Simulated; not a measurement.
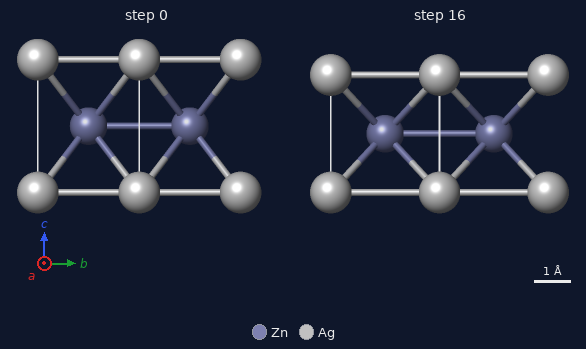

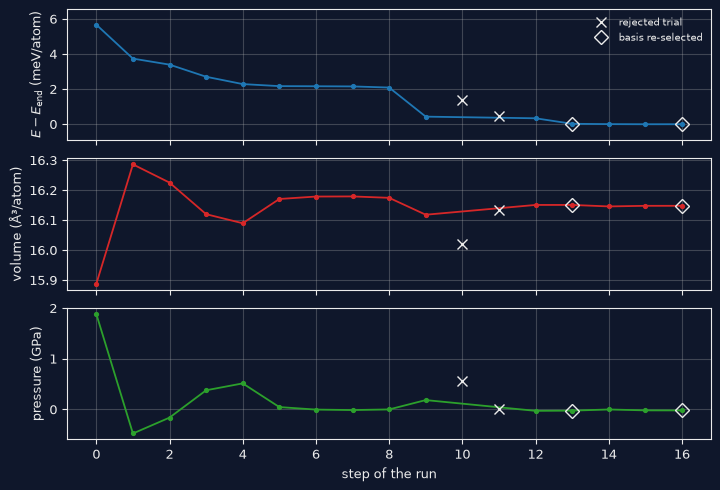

First and last geometry of a relaxation of a crystal of ZnAg (built on the CuAu (L1_0)_123 type), with the history of the run. The picture is a ball-and-stick view of the cell of the calculation, repeated 1 × 2 × 1 with one cell outlined, seen along the a axis.

Case: CuAu (L1_0) type (P4/mmm, No. 123).

Computed with DFT PBE, scalar-relativistic, plane waves, PAW. Settings: plane-wave cutoff 420 eV; k-point mesh 20 × 20 × 14; occupations gaussian; smearing width 0.1 eV; no spin polarisation; cell and atoms relaxed; force threshold 0.01 eV/Å; at most 80 steps.

Read the history and describe the run.

Answer. It converged. Over 12 accepted moves (16 points after the start) the energy falls by 5.7 meV per atom. All forces vanish by symmetry, so only the cell relaxes. The pressure goes from 1.88 to −0.02 GPa. The line search rejected the trial steps at points 10, 11 of the run, counted from 0. At 2 points the geometry stayed and the basis and grid were re-selected for the new cell (energy shift of 0.3 meV per atom at most each time). The atoms keep their places relative to the cell (all moves are under 0.005 Å). The volume changes by +1.6 %, with a = b 2.894 → 3.102 Å (+7.2 %), c 3.793 → 3.357 Å (−11.5 %). Among the contacts that change: Ag–Ag 2.894 → 3.102 Å, Zn–Zn 2.894 → 3.102 Å, Ag–Zn 2.790 → 2.762 Å. The space group stays P4/mmm (No. 123). The run took 5.6 min on 1 thread of Intel(R) Xeon(R) Processor @ 2.70GHz, on a shared host, peak memory 0.6 GiB.

```tsv
step	E − E(0), meV/atom	pressure, GPa	volume, Å³/atom	note
0	0.00	1.88	15.888	
1	-1.93	-0.47	16.286	
2	-2.28	-0.16	16.225	
3	-2.97	0.38	16.120	
4	-3.39	0.51	16.090	
5	-3.50	0.05	16.171	
6	-3.51	0.00	16.179	
7	-3.52	-0.01	16.179	
8	-3.58	0.00	16.175	
9	-5.24	0.19	16.118	
10	-4.29	0.57	16.021	rejected
11	-5.19	0.01	16.134	rejected
12	-5.33	-0.03	16.151	
13	-5.65	-0.02	16.151	same geometry, new basis
14	-5.67	0.00	16.146	
15	-5.67	-0.02	16.148	
16	-5.67	-0.02	16.148	same geometry, new basis
```
